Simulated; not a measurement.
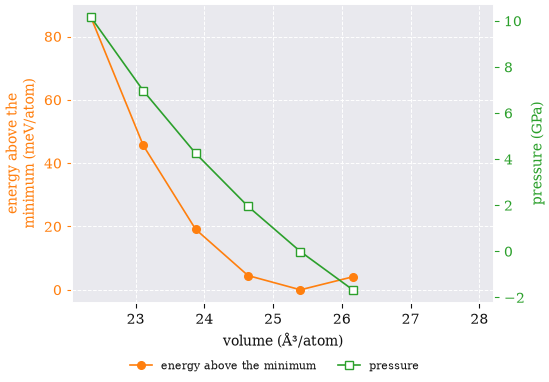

The figure shows the energy above the minimum and pressure against volume for Al₂InAs₃, space group P3m1 (No. 156) (cell built by us, not taken from a database).

Structure:
```yaml
crystal:
  lattice:
    - [4.15541, 0.00000, 0.00000]
    - [-2.07771, 3.59869, 0.00000]
    - [0.00000, 0.00000, 10.18998]
  atoms:
    - { symbol: Al, position: [0.00000, 0.00000, 0.00675] }
    - { symbol: Al, position: [0.66667, 0.33333, 0.32721] }
    - { symbol: In, position: [0.33333, 0.66667, 0.66495] }
    - { symbol: As, position: [0.00000, 0.00000, 0.76484] }
    - { symbol: As, position: [0.33333, 0.66667, 0.40303] }
    - { symbol: As, position: [0.66667, 0.33333, 0.08321] }
```

Computed with an electronic-structure code: third-order Birch-Murnaghan fit to density functional energies at scaled volumes of the given relaxed cell, shape and atoms relaxed at each volume (as far as symmetry leaves them free); energies count from the fitted minimum; plane waves with PAW datasets, Γ-centred k mesh. Level: PBE, no spin polarisation.

```tsv
setting	value
wave cutoff	420 eV
k mesh	6×6×4
occupations	Gaussian
smearing width	0.02 eV
```

The points at volume 26.921 Å³/atom and 27.937 Å³/atom are left out of the plot. What values does the calculation give there?

```json
{"volume (Å³/atom)": "26.921", "energy above the minimum (meV/atom)": "15.4", "pressure (GPa)": "-3.07"}
{"volume (Å³/atom)": "27.937", "energy above the minimum (meV/atom)": "40.0", "pressure (GPa)": "-4.62"}
```

Keep in mind: a crossing between the sampled k points may be missed; coarse k mesh.

Wall time of the runs with 6 atoms in the input, where recorded: PBE cell relaxation, 11 s; PBE fixed-volume relaxation (7 runs), 15 to 22 s each. They ran on 4 threads of Arm Neoverse V1. Launch command: `dft run input.yaml --threads 4 --pin off --max-ram 8192MiB --backend cpu --events-out ev --progress --plain --runs-dir out`. Each time covers all that its run computed. The hosts were shared with other jobs. The program was a development build.
